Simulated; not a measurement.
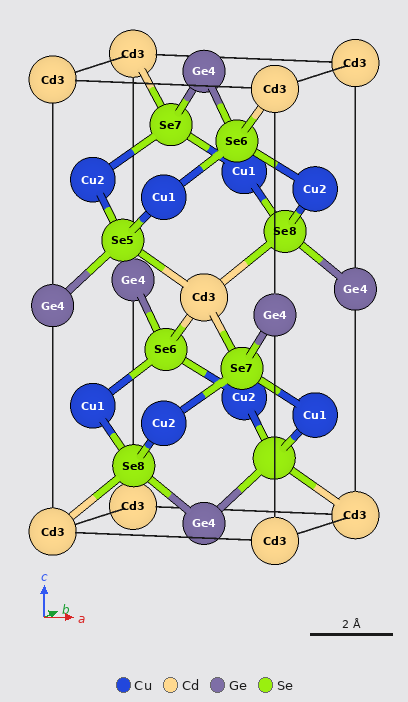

Fig. 1: The input geometry of run 1 (ball-and-stick view of the cell 2 times as large as that of the calculation, set on its symmetry axes, seen slightly off an axis; atoms are numbered from 1 in the order of the input). Near neighbours in the crystal (not all of them lie inside the picture): Cu has 4 Se at 2.43 Å; Cd has 4 Se at 2.69 Å; Ge has 4 Se at 2.45 Å; Se has 1 Cd at 2.69 Å, 2 Cu at 2.43 Å and 1 Ge at 2.45 Å.

## What a change does: geometry relaxation on CdCu₂GeSe₄

System: CdCu₂GeSe₄ (8 atoms in the cell).
Method of run 1: DFT, PBEsol, plane waves, PAW, no spin polarisation.

The structure was built on a prototype by a generator; it need not be a known phase. The geometry comes from this level: PBE. Text and figures count atoms from 1; the logs count them from 0 in places.

## Input file, run 1
```yaml
crystal:
  lattice:
    - [-2.9177715474, 2.9177715474, 5.6187972333]
    - [2.9177715474, -2.9177715474, 5.6187972333]
    - [2.9177715474, 2.9177715474, -5.6187972333]
  atoms:
    - { symbol: Cu, position: [0.75, 0.25, 0.5] }
    - { symbol: Cu, position: [0.25, 0.75, 0.5] }
    - { symbol: Cd, position: [0.0, 0.0, 0.0] }
    - { symbol: Ge, position: [0.5, 0.5, 0.0] }
    - { symbol: Se, position: [0.8680936057, 0.8680936057, 0.4639766142] }
    - { symbol: Se, position: [0.1319063943, 0.5958830085, 0.0] }
    - { symbol: Se, position: [0.5958830085, 0.1319063943, 0.0] }
    - { symbol: Se, position: [0.4041169915, 0.4041169915, 0.5360233858] }
kpoints:
  mp_grid: { grid: [6, 6, 6] }
hamiltonian:
  xc: pbesol
scf:
  occupations: { method: fermi_dirac, width: 0.02 }
relax:
  f_tol: 0.005
  cell: {}
```

Command:
```bash
dft run input.yaml --threads 4 --pin off --max-ram 7372MiB --backend cpu --events-out ev --progress --plain --runs-dir out
```

Hardware: 4 threads of Arm Neoverse V1, 24 GiB of memory available, shared host.

## Output, shortened to warnings, some set-up lines, iterations and results (run 1)
```
Basis set: ecut = 420 eV, 3763 PW (Γ), exchange–correlation on 96×96×96 points (8 copies of the dense FFT grid, shifted against one another)
Symmetry: 8 space group operations
k-points: 30 of 216 (time reversal used)
Initial density: superposition of atomic densities (neutral atoms: chi_scale 0, normalization atom), corrected by the library's trained network
[...]
SCF iter   1: F=—  HF=-47314.352033 eV  |F-HF|=—  |Δ(HF+E_count)|=         —  Δρ=7.16e-3  dr2=6.40e-2  ethr=1.77e-3  ⟨swp⟩=6.0  Hψ=8845  notcnv=0  defer=4
SCF iter   2: F=—  HF=-47314.352085 eV  |F-HF|=—  |Δ(HF+E_count)|=   5.14e-5  Δρ=6.91e-3  dr2=6.67e-2  ethr=4.71e-5  ⟨swp⟩=2.3  Hψ=5077  notcnv=0  defer=251
SCF iter   3: F=—  HF=-47314.338583 eV  |F-HF|=—  |Δ(HF+E_count)|=   1.35e-2  Δρ=1.99e-3  dr2=5.77e-3  ethr=4.71e-5  ⟨swp⟩=2.0  Hψ=4328  notcnv=0  defer=251
SCF iter   4: F=—  HF=-47314.337697 eV  |F-HF|=—  |Δ(HF+E_count)|=   8.86e-4  Δρ=4.80e-4  dr2=6.42e-4  ethr=4.24e-6  ⟨swp⟩=2.0  Hψ=2733  notcnv=0  defer=251
SCF iter   5: F=—  HF=-47314.337755 eV  |F-HF|=—  |Δ(HF+E_count)|=   5.89e-5  Δρ=1.69e-4  dr2=6.31e-5  ethr=4.72e-7  ⟨swp⟩=2.0  Hψ=3134  notcnv=0  defer=251
[... 38 lines ...]
SCF iter   6: F=—  HF=-47314.448194 eV  |F-HF|=—  |Δ(HF+E_count)|=   9.08e-9  Δρ=2.15e-6  dr2=5.35e-9  ethr=1.23e-11  ⟨swp⟩=2.0  Hψ=3541  notcnv=0
SCF iter   7: F=—  HF=-47314.448194 eV  |F-HF|=—  |Δ(HF+E_count)|=   1.88e-9  Δρ=3.30e-7  dr2=1.72e-10  ethr=3.94e-12  ⟨swp⟩=2.0  Hψ=4139  notcnv=0
SCF iter   8: F=-47314.448194 eV  HF=-47314.448194 eV  |F-HF|=0.00e0  |Δ(HF+E_count)|=  1.46e-10  Δρ=1.55e-7  dr2=5.04e-11  ethr=1.00e-12  ⟨swp⟩=4.0  Hψ=8351  notcnv=0
SCF 5 converged in 8 iterations: F = -47314.448194 eV  dr2 = 5.04e-11
relax step   5: F+E_penalty+E_count = -47314.44819406 eV  Δ(F+E_penalty+E_count) = +2.279e-3 eV  max|allowed force component| = 1.310e-3 eV/Å  Δτ_max = 0.0000 Å  P = -0.003 …
basis re-selected at this cell: Δ(F+E_penalty+E_count) = +2.279e-3 eV, ΔP = +0.005 GPa vs the last step (what re-selecting the basis moved, of the pressure what is left beyond the Pulay correction that the steps carried, after the strain that the cell walked since its last selection, with what the …
SCF converged after 8 iterations
Free energy (F): -47314.448194 eV
Harris-Foulkes:  -47314.448194 eV  (|F-HF|=0.00e0)
Internal energy: -47314.447811 eV  (E = F + TS)
E sigma→0 (E₀):  -47314.448002 eV
Entropy (-TS):   -0.000383 eV (-0.048 meV/atom)
Fermi energy:    9.089368 eV
--- Per-component energies (eV) ---
  E_band       = -3136.542482
  E_kinetic    = 1691.428393
  E_local      = -26886.973259  (includes V_loc(G=0)·N_el)
  E_nonlocal   = -1113.780623
  E_hartree    = 12492.107063
  E_xc         = -839.344878
  E_vxc        = -905.822710  (∫ρ·V_xc dr)
  E_paw        = -16730.986499  (= ΣΔE_a)
  E_vpaw       = -905.607753  (= ΣTr[D̂ρ^β])
  E_aug_tail   = -0.001486  (compensation charges beyond the density's cutoff)
  E_ewald      = -15932.602624
  E_core_change = 5.706102  (= ΣΔE_core)
  E_smearing   = -0.000383  (= −TS)
  E_closure    = -0.000000  (closes the sum)
  Σ components = -47314.448194   (vs F -47314.448194, Δ=0.00e0)
--- Forces (eV/Å), atoms counted from 1 ---
  atom   1  Cu     0.00000000    -0.00000000     0.00000000
  atom   2  Cu     0.00000000     0.00000000     0.00000000
  atom   3  Cd     0.00000000    -0.00000000    -0.00000000
  atom   4  Ge     0.00000000     0.00000000    -0.00000000
  atom   5  Se    -0.00019429    -0.00019429     0.00130965
  atom   6  Se    -0.00019429     0.00019429    -0.00130965
  atom   7  Se     0.00019429    -0.00019429    -0.00130965
  atom   8  Se     0.00019429     0.00019429     0.00130965
  max |Σ_I F_I| component: 4.11e-17 eV/Å
--- Stress (GPa, compression-positive) ---
        0.010193       0.000000       0.000000
        0.000000       0.010193      -0.000000
        0.000000       0.000000      -0.029921
  P = ⅓ Tr σ = -0.0032 GPa (-0.032 kbar)
--- Relaxed structure (4 steps of the walk, 4 accepted, 1 SCFs on fresh bases) ---
  F+E_penalty+E_count = -47314.44819406 eV   max|allowed force component| = 1.310e-3 eV/Å   (the final SCF, on the basis selected at the relaxed cell)
  cell:  # Å, volume = 181.0204 Å³
[...]
```

The input of run 2 differs as follows (lines with − go, lines with + come):
```diff
-  xc: pbesol
+  xc: r2scan
```

What does this change do to the results?

The total energies belong to different methods, so their difference says nothing on which is more stable or more accurate. The volume per atom goes from 22.63 to 23.10 Å³. The functional changes from PBEsol to r2SCAN. The SCF takes 37 iterations over all geometry steps against 38. The default cutoff goes from 420 to 500 eV with the change. On the same kind of shared host run 2 took about 1.9 times as long.

## Output, shortened to warnings, some set-up lines, iterations and results (run 2)
```
Basis set: ecut = 500 eV, 4837 PW (Γ), exchange–correlation on 216×216×216 points (64 copies of the dense FFT grid, shifted against one another)
Symmetry: 8 space group operations
k-points: 30 of 216 (time reversal used)
Initial density: superposition of atomic densities (neutral atoms: chi_scale 0, normalization atom), corrected by the library's trained network
[...]
SCF iter   1: F=—  HF=-47749.421229 eV  |F-HF|=—  |Δ(HF+E_count)|=         —  Δρ=2.11e-2  dr2=5.68e-1  dr2_τ=2.39e-2  ethr=1.77e-3  ⟨swp⟩=6.0  Hψ=8836  notcnv=0  defer=4
SCF iter   2: F=—  HF=-47749.453626 eV  |F-HF|=—  |Δ(HF+E_count)|=   3.24e-2  Δρ=1.74e-2  dr2=3.60e-1  dr2_τ=4.11e-3  ethr=4.17e-4  ⟨swp⟩=2.5  Hψ=5071  notcnv=0  defer=256
SCF iter   3: F=—  HF=-47749.363921 eV  |F-HF|=—  |Δ(HF+E_count)|=   8.97e-2  Δρ=5.37e-3  dr2=4.10e-2  dr2_τ=6.12e-4  ethr=2.65e-4  ⟨swp⟩=2.0  Hψ=4415  notcnv=0  defer=226
SCF iter   4: F=—  HF=-47749.359066 eV  |F-HF|=—  |Δ(HF+E_count)|=   4.85e-3  Δρ=7.76e-4  dr2=1.09e-3  dr2_τ=4.26e-5  ethr=3.01e-5  ⟨swp⟩=4.9  Hψ=5098  notcnv=0  defer=253
SCF iter   5: F=—  HF=-47749.359277 eV  |F-HF|=—  |Δ(HF+E_count)|=   2.11e-4  Δρ=6.28e-4  dr2=6.63e-4  dr2_τ=1.07e-5  ethr=8.02e-7  ⟨swp⟩=2.0  Hψ=3932  notcnv=0  defer=254
[... 37 lines ...]
SCF iter   5: F=—  HF=-47749.410788 eV  |F-HF|=—  |Δ(HF+E_count)|=   7.83e-9  Δρ=2.42e-6  dr2=5.23e-9  dr2_τ=3.54e-10  ethr=1.87e-12  ⟨swp⟩=2.0  Hψ=4501  notcnv=0
SCF iter   6: F=—  HF=-47749.410788 eV  |F-HF|=—  |Δ(HF+E_count)|=   5.13e-9  Δρ=4.42e-7  dr2=1.89e-10  dr2_τ=5.35e-11  ethr=1.87e-12  ⟨swp⟩=2.0  Hψ=4500  notcnv=0
SCF iter   7: F=-47749.410788 eV  HF=-47749.410788 eV  |F-HF|=2.18e-11  |Δ(HF+E_count)|=  1.89e-10  Δρ=1.28e-7  dr2=2.14e-11  dr2_τ=1.96e-12  ethr=1.00e-12  ⟨swp⟩=4.0  …
SCF 5 converged in 7 iterations: F = -47749.410788 eV  dr2 = 2.14e-11
relax step   5: F+E_penalty+E_count = -47749.41078753 eV  Δ(F+E_penalty+E_count) = +1.365e-3 eV  max|allowed force component| = 5.003e-4 eV/Å  Δτ_max = 0.0000 Å  P = -0.011 …
basis re-selected at this cell: Δ(F+E_penalty+E_count) = +1.365e-3 eV, ΔP = -0.008 GPa vs the last step (what re-selecting the basis moved, of the pressure what is left beyond the Pulay correction that the steps carried, after the strain that the cell walked since its last selection, with what the …
SCF converged after 7 iterations
Free energy (F): -47749.410788 eV
Harris-Foulkes:  -47749.410788 eV  (|F-HF|=2.18e-11)
Internal energy: -47749.410724 eV  (E = F + TS)
E sigma→0 (E₀):  -47749.410756 eV
Entropy (-TS):   -0.000064 eV (-0.008 meV/atom)
Fermi energy:    8.803270 eV
--- Per-component energies (eV) ---
  E_band       = -3289.531820
  E_kinetic    = 1690.337258
  E_local      = -27060.633756  (includes V_loc(G=0)·N_el)
  E_nonlocal   = -1114.083566
  E_hartree    = 12596.187233
  E_xc         = -794.765645
  E_vxc        = -980.919916  (∫ρ·V_xc dr)
  E_paw        = -17215.442696  (= ΣΔE_a)
  E_vpaw       = -1075.841686  (= ΣTr[D̂ρ^β])
  E_aug_tail   = -0.000516  (compensation charges beyond the density's cutoff)
  E_vtau       = 59.235893  (kinetic-family band-sum trace: ∫τ·v_τ [+ j·A + Jᵃ·Aᵃ] dr)
  E_ewald      = -15841.697202
  E_core_change = -9.311833  (= ΣΔE_core)
  E_smearing   = -0.000064  (= −TS)
  E_closure    = -0.000000  (closes the sum)
  Σ components = -47749.410788   (vs F -47749.410788, Δ=0.00e0)
--- Forces (eV/Å), atoms counted from 1 ---
  atom   1  Cu     0.00000000    -0.00000000     0.00000000
  atom   2  Cu     0.00000000     0.00000000     0.00000000
  atom   3  Cd     0.00000000     0.00000000     0.00000000
  atom   4  Ge     0.00000000     0.00000000     0.00000000
  atom   5  Se    -0.00047486    -0.00047486     0.00050029
  atom   6  Se    -0.00047486     0.00047486    -0.00050029
  atom   7  Se     0.00047486    -0.00047486    -0.00050029
  atom   8  Se     0.00047486     0.00047486     0.00050029
  max |Σ_I F_I| component: 4.61e-17 eV/Å
--- Stress (GPa, compression-positive) ---
       -0.000649       0.000000       0.000000
        0.000000      -0.000649       0.000000
        0.000000      -0.000000      -0.032695
  P = ⅓ Tr σ = -0.0113 GPa (-0.113 kbar)
--- Relaxed structure (4 steps of the walk, 4 accepted, 1 SCFs on fresh bases) ---
[...]
```

## The two runs side by side

| quantity | run 1 | run 2 |
| --- | --- | --- |
| outcome | converged | converged |
| free energy per atom (eV) | −5914.3060 | −5968.6763 |
| pressure (GPa) | 0.00 | −0.01 |
| volume per atom (Å³) | 22.63 | 23.10 |
| largest force (eV/Å) | 0.001 | 0.001 |
| SCF iterations | 38 | 37 |
| irreducible k-points | 30 | 30 |
| wall time (shared host) | 61 s | 2 min |
